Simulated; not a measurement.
Geometry relaxation of Al3GaAs4 (part 2 of 2)

The same run, continued: Al3GaAs4 (8 atoms in the cell); DFT PBE, scalar-relativistic, plane waves, PAW, no spin polarisation; cutoff 420 eV, 8×8×4 k-mesh, Gaussian smearing of 0.02 eV. The structure was made by a generator, so it may or may not be a known phase.

Geometry of the input (Å; fractional positions):
```
4.0744  0.0000  0.0000
0.0000  4.0744  0.0000
0.0000  0.0000  11.3413
Al 0.0000  0.0000  0.0000
Al 0.5000  0.5000  0.2497
Al 0.5000  0.5000  0.7503
Ga 0.0000  0.0000  0.5000
As 0.5000  0.0000  0.3739
As 0.0000  0.5000  0.6261
As 0.5000  0.0000  0.8751
As 0.0000  0.5000  0.1249
```

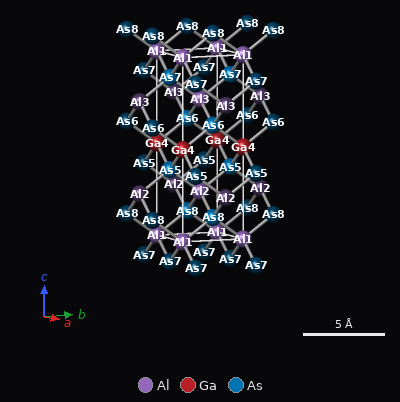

*The geometry at step 3 of the log (ball-and-stick view of the cell of the calculation, seen slightly off an axis; neighbours outside the cell are drawn fainter; atoms are numbered from 1 in the order of the input).*

**Output, continued**
```
--- Per-component energies (eV) ---
  E_band       = -1153.890552
  E_kinetic    = 595.476193
  E_local      = -11189.780627  (includes V_loc(G=0)·N_el)
  E_nonlocal   = -2225.663838
  E_hartree    = 5811.879020
  E_xc         = -503.661309
  E_vxc        = -460.025475  (∫ρ·V_xc dr)
  E_paw        = -10733.817799  (= ΣΔE_a)
  E_vpaw       = 502.345203  (= ΣTr[D̂ρ^β])
  E_aug_tail   = -0.000091  (compensation charges beyond the density's cutoff)
  E_ewald      = -6578.121314
  E_smearing   = -0.000000  (= −TS)
  E_closure    = 0.000000  (closes the sum)
  Σ components = -24823.689764   (vs F -24823.689764, Δ=0.00e0)
--- Forces (eV/Å), atoms counted from 1 ---
  atom   1  Al    -0.00000000     0.00000000    -0.00000000
  atom   2  Al    -0.00000000     0.00000000    -0.00132955
  atom   3  Al    -0.00000000     0.00000000     0.00132955
  atom   4  Ga    -0.00000000     0.00000000     0.00000000
  atom   5  As     0.00000000     0.00000000    -0.00115108
  atom   6  As     0.00000000     0.00000000     0.00115108
  atom   7  As     0.00000000     0.00000000    -0.00019143
  atom   8  As     0.00000000     0.00000000     0.00019143
  max |Σ_I F_I| component: 4.26e-16 eV/Å
--- Stress (GPa, compression-positive) ---
       -0.004222       0.000000      -0.000000
        0.000000      -0.004222       0.000000
       -0.000000       0.000000       0.005085
  P = ⅓ Tr σ = -0.0011 GPa (-0.011 kbar)
--- Band table (eV; the first three rows and the last of 45) ---
  k-point 0: bands = ["-28.2498", "-28.2498", "-28.2492", "-28.2491", "-28.2286", "-28.2282", "-28.2247", "-28.2247", "-28.2183", "-28.2183", "-28.1151", "-28.1148", "-28.1146", "-28.1146", "-28.1138", "-28.1138", "-28.1062", "-28.1060", "-28.1051", "-28.1047", "-8.0888", "-8.0203", "-8.0203", "-7.9835", "-7.9676", "-5.4883", "-4.7591", "-4.6422", "-3.5130", "0.7204", "2.7943", "3.1844", "4.1731", "4.1731", "4.9654", "4.9654", "5.0521", "5.0521", "6.3629", "6.3772", "6.3772", "7.6458", "7.8911", "8.5387", "8.7776", "8.9268", "9.9263", "9.9600", "10.4807", "10.4818"]
  k-point 1: bands = ["-28.2498", "-28.2498", "-28.2492", "-28.2491", "-28.2286", "-28.2282", "-28.2247", "-28.2247", "-28.2183", "-28.2183", "-28.1151", "-28.1148", "-28.1146", "-28.1146", "-28.1138", "-28.1138", "-28.1062", "-28.1060", "-28.1051", "-28.1047", "-8.0888", "-8.0203", "-8.0203", "-7.9835", "-7.9676", "-5.4417", "-5.0213", "-4.3243", "-3.6339", "0.8935", "2.1662", "3.8946", "4.2276", "4.2276", "4.6551", "4.6551", "5.4238", "5.4238", "5.7859", "6.2330", "6.2330", "7.8805", "8.2321", "8.4732", "8.6908", "9.3325", "9.4569", "10.0082", "10.3022", "10.7026"]
  k-point 2: bands = ["-28.2498", "-28.2498", "-28.2492", "-28.2491", "-28.2286", "-28.2282", "-28.2247", "-28.2247", "-28.2183", "-28.2183", "-28.1151", "-28.1148", "-28.1146", "-28.1146", "-28.1138", "-28.1138", "-28.1062", "-28.1060", "-28.1051", "-28.1047", "-8.0889", "-8.0203", "-8.0203", "-7.9835", "-7.9676", "-5.3513", "-5.2022", "-3.9911", "-3.8947", "1.2065", "1.6610", "4.3700", "4.3700", "4.4123", "4.4123", "4.6668", "5.0108", "5.7790", "5.7790", "5.9508", "5.9508", "7.9718", "8.2447", "8.7413", "8.9682", "9.2791", "9.4993", "9.8663", "9.8725", "11.2139"]
  k-point 44: bands = ["-28.2507", "-28.2495", "-28.2477", "-28.2477", "-28.2289", "-28.2289", "-28.2255", "-28.2246", "-28.2171", "-28.2171", "-28.1153", "-28.1149", "-28.1140", "-28.1140", "-28.1131", "-28.1131", "-28.1057", "-28.1057", "-28.1052", "-28.1052", "-8.0688", "-8.0688", "-7.9985", "-7.9858", "-7.9706", "-3.5454", "-3.5454", "-3.4544", "-3.4544", "0.1709", "1.0989", "1.1008", "1.1357", "3.6548", "3.6856", "3.6966", "3.7699", "3.8381", "3.8381", "3.8459", "3.8459", "8.7895", "8.7895", "9.0494", "9.0494", "9.1427", "9.6224", "9.6409", "9.9357", "14.2024"]
--- Relaxed structure (3 steps of the walk, 3 accepted, 1 SCFs on fresh bases) ---
  F+E_penalty+E_count = -24823.68976398 eV   max|allowed force component| = 1.330e-3 eV/Å   (the final SCF, on the basis selected at the relaxed cell)
  cell:  # Å, volume = 188.4132 Å³
    - [4.055481234838596, 0.0, -5.647613197692438e-34]
    - [0.0, 4.055481234838596, 0.0]
    - [-1.5720394004321844e-33, 0.0, 11.455831828191245]
  atoms:
    - { symbol: Al, position: [-1.7707353357167357e-34, 0.0, -1.194968150938964e-21] }
    - { symbol: Al, position: [0.5000000000000001, 0.5000000000000001, 0.24976265838437978] }
    - { symbol: Al, position: [0.5000000000000001, 0.5000000000000001, 0.7502373416156202] }
    - { symbol: Ga, position: [4.74534912699897e-35, 0.0, 0.5000000000000001] }
    - { symbol: As, position: [0.5000000000000001, 0.0, 0.3741314343285013] }
    - { symbol: As, position: [2.823205764662032e-34, 0.5000000000000001, 0.6258685656714987] }
    - { symbol: As, position: [0.5000000000000001, 0.0, 0.8751053144355165] }
    - { symbol: As, position: [4.1544885353103806e-35, 0.5000000000000001, 0.12489468556448369] }
```

**Trajectory as extended XYZ (Å, eV, eV/Å), 4 frames, from step=1 to step=4**
```
8
Lattice="4.0744 0.0000 0.0000 0.0000 4.0744 0.0000 0.0000 0.0000 11.3413" Properties=species:S:1:pos:R:3:forces:R:3 step=1 energy=-24823.68501 pressure_GPa=0.04
Al    0.0000    0.0000    0.0000    0.0000   0.0000   0.0000
Al    2.0372    2.0372    2.8322    0.0000   0.0000  -0.0071
Al    2.0372    2.0372    8.5091    0.0000   0.0000   0.0071
Ga    0.0000    0.0000    5.6707    0.0000   0.0000   0.0000
As    2.0372    0.0000    4.2410    0.0000   0.0000   0.0114
As    0.0000    2.0372    7.1003    0.0000   0.0000  -0.0114
As    2.0372    0.0000    9.9248    0.0000   0.0000   0.0022
As    0.0000    2.0372    1.4166    0.0000   0.0000  -0.0022
8
Lattice="4.0515 0.0000 0.0000 0.0000 4.0515 0.0000 0.0000 0.0000 11.4794" Properties=species:S:1:pos:R:3:forces:R:3 step=2 energy=-24823.68949 pressure_GPa=-0.01
Al    0.0000    0.0000    0.0000    0.0000   0.0000   0.0000
Al    2.0257    2.0257    2.8662    0.0000   0.0000   0.0015
Al    2.0257    2.0257    8.6131    0.0000   0.0000  -0.0015
Ga    0.0000    0.0000    5.7397    0.0000   0.0000   0.0000
As    2.0257    0.0000    4.2936    0.0000   0.0000   0.0096
As    0.0000    2.0257    7.1857    0.0000   0.0000  -0.0096
As    2.0257    0.0000   10.0460    0.0000   0.0000   0.0010
As    0.0000    2.0257    1.4334    0.0000   0.0000  -0.0010
8
Lattice="4.0555 0.0000 0.0000 0.0000 4.0555 0.0000 0.0000 0.0000 11.4558" Properties=species:S:1:pos:R:3:forces:R:3 step=3 energy=-24823.68970 pressure_GPa=-0.00
Al    0.0000    0.0000    0.0000    0.0000   0.0000   0.0000
Al    2.0277    2.0277    2.8612    0.0000   0.0000  -0.0013
Al    2.0277    2.0277    8.5946    0.0000   0.0000   0.0013
Ga    0.0000    0.0000    5.7279    0.0000   0.0000   0.0000
As    2.0277    0.0000    4.2860    0.0000   0.0000  -0.0012
As    0.0000    2.0277    7.1698    0.0000   0.0000   0.0012
As    2.0277    0.0000   10.0251    0.0000   0.0000  -0.0002
As    0.0000    2.0277    1.4308    0.0000   0.0000   0.0002
8
Lattice="4.0555 0.0000 0.0000 0.0000 4.0555 0.0000 0.0000 0.0000 11.4558" Properties=species:S:1:pos:R:3:forces:R:3 step=4 energy=-24823.68976 pressure_GPa=-0.00
Al    0.0000    0.0000    0.0000    0.0000   0.0000   0.0000
Al    2.0277    2.0277    2.8612    0.0000   0.0000  -0.0013
Al    2.0277    2.0277    8.5946    0.0000   0.0000   0.0013
Ga    0.0000    0.0000    5.7279    0.0000   0.0000   0.0000
As    2.0277    0.0000    4.2860    0.0000   0.0000  -0.0012
As    0.0000    2.0277    7.1698    0.0000   0.0000   0.0012
As    2.0277    0.0000   10.0251    0.0000   0.0000  -0.0002
As    0.0000    2.0277    1.4308    0.0000   0.0000   0.0002
```

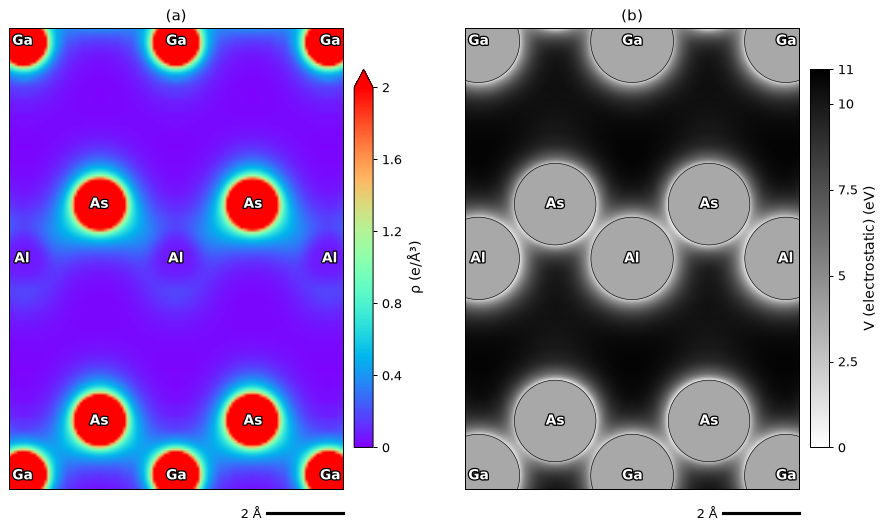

*(a) valence charge density (pseudo); (b) electrostatic potential (local pseudopotential plus Hartree) felt by an electron on the (100) plane of the conventional cell. Grey discs, where drawn, cover atomic cores.*

Al–As (2.48 Å): the density is about 0.46 e/Å³ at the midpoint. Ga–As (2.49 Å): the density is about 0.47 e/Å³ at the midpoint. Away from the nuclei the density in this plane falls to 0.01 e/Å³ at its lowest. Outside the cores the potential energy rises away from the atoms and is highest about 2.5 Å from the nearest atoms; outside the discs it spans about 10 eV, and its zero is arbitrary. The plotted fields are those of the smooth pseudo-waves, so they aren't physical inside the PAW spheres.

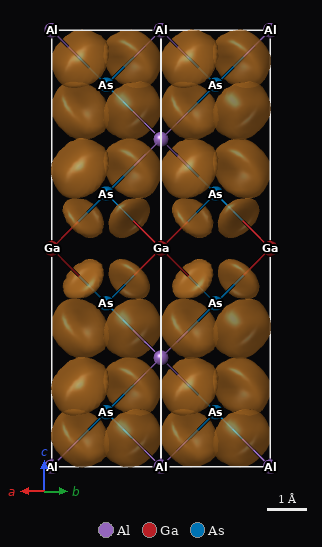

*Isosurface of the electron localisation function at 0.7 (orange), seen along [110]. Core shells and regions of very low density are left out. Sticks mark near contacts. The outline is the cell set on symmetry axes.*

The ELF exceeds this value in twelve regions between bonded Al–As atoms (shared pairs) and four regions between bonded As–Ga atoms (shared pairs), counted in one cell of 8 atoms.

**Results in brief**

- outcome: converged
- space group (tolerance 0.01 Å): P-4m2 (115)
- electrons treated: 82
- free energy: −24823.6898 eV
- Fermi energy: 7.012 eV
- gap on the k-point mesh: 1.27 eV
- pressure: 0.00 GPa
- final volume: 188.41 Å³
- largest force (length of the vector) at the end: 0.001 eV/Å
- final cell: a = 4.055 Å, b = 4.055 Å, c = 11.456 Å, α = 90.00°, β = 90.00°, γ = 90.00°
- hardware: 1 thread of Arm Neoverse V2, 24 GiB of memory available, shared host
- wall time: 2.7 min
- peak memory: 0.59 GiB
